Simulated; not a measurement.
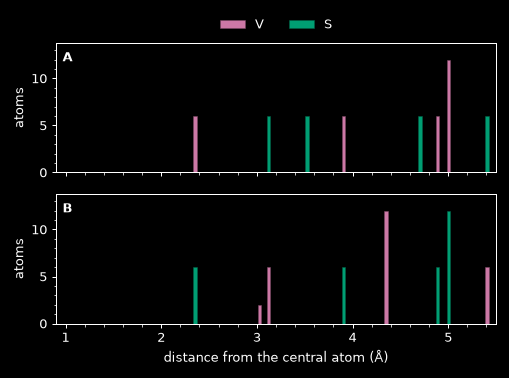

Neighbour shells computed from the structure of VS: each bar gives the number of atoms of one element at one distance (within 0.03 Å) from a central atom. Structure used: the geometry relaxed with the program, DFT PBEsol, scalar-relativistic, plane waves, PAW; the starting structure was generated, so it need not be a known form of this composition.

```
a = 3.120 Å, b = 3.120 Å, c = 6.057 Å, α = 90.00°, β = 90.00°, γ = 120.00°
V1  0.0000  0.0000  0.0000
S2  0.3333  0.6667  0.2500
V3  0.0000  0.0000  0.5000
S4  0.6667  0.3333  0.7500
```

**Which atom of the list is the centre of each panel?**

panel A: S2 (or an equivalent site: S4); panel B: V1 (or an equivalent site: V3).

**List the closest shells (up to six) of each central atom.**

Panel A: 6 V at 2.35 Å, 6 S at 3.12 Å, 6 S at 3.52 Å, 6 V at 3.91 Å, 6 S at 4.71 Å, 6 V at 4.89 Å
Panel B: 6 S at 2.35 Å, 2 V at 3.03 Å, 6 V at 3.12 Å, 6 S at 3.91 Å, 12 V at 4.35 Å, 6 S at 4.89 Å

A run of the PBEsol cell relaxation behind this (4 atoms in its input) took 34 s of wall time on 2 threads of Arm Neoverse V2. Command: `dft run input.yaml --threads 2 --pin off --max-ram 4096MiB --backend cpu --events-out ev --progress --plain --runs-dir out`. The host was shared, so the time is rough. The program was a development build.
